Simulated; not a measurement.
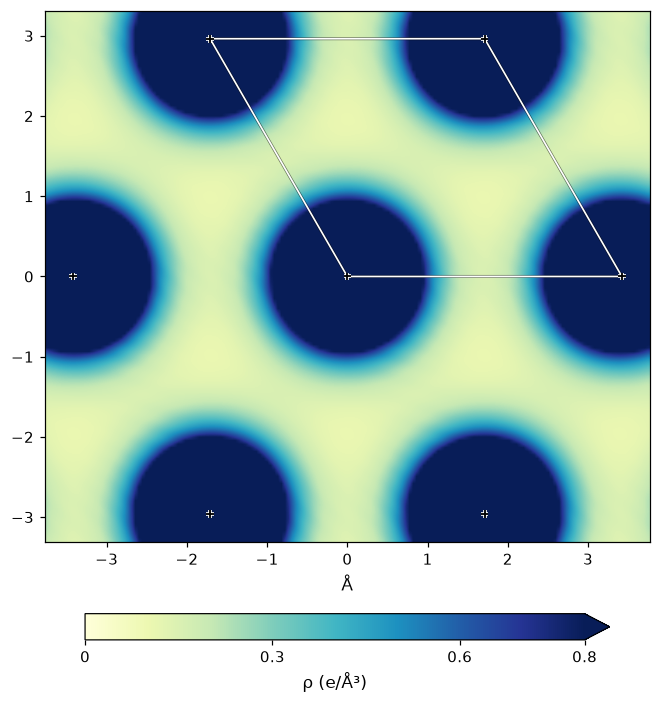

The valence charge density (pseudo) on a plane through atoms (crosses mark nuclei in the plane).

The calculation used DFT, PBEsol, plane waves (420 eV) with PAW, scalar-relativistic.

Candidates:
A. Rh, a = 2.50 Å, b = 2.50 Å, c = 2.50 Å, α = 90.00°, β = 90.00°, γ = 90.00°. Space group Pm-3m; set up as Rh, simple cubic; a generated structure, not necessarily the stable one; a base cell at its own volume; computed without spin polarisation.
B. Bi, a = 3.42 Å, b = 3.42 Å, c = 11.41 Å, α = 90.00°, β = 90.00°, γ = 120.00°. Space group P6₃/mmc; set up as Bi, dhcp; a generated structure, not necessarily the stable one; changed on purpose from its base cell (volume × 0.96); computed pressure about 3 GPa in this cell.
C. Ru, a = 2.68 Å, b = 2.68 Å, c = 8.61 Å, α = 90.00°, β = 90.00°, γ = 120.00°. Space group P6₃/mmc; set up as Ru, dhcp; a generated structure, not necessarily the stable one; computed without spin polarisation.

> Which system is this?

Candidate B: Bi on the (001) plane of the conventional cell, which holds Bi. Bi–Bi (3.42 Å): ρ is about 0.15 e/Å³ halfway.

Run times: 3 timed runs behind this took 0.96 to 5.8 s of wall time each, on 2 threads of Arm Neoverse V1 or Arm Neoverse V2. Launch command: `dft run input.yaml --threads 2 --pin off --max-ram 5120MiB --backend cpu --events-out ev --progress --plain --runs-dir out`. The hosts were shared, and the program was a development build.
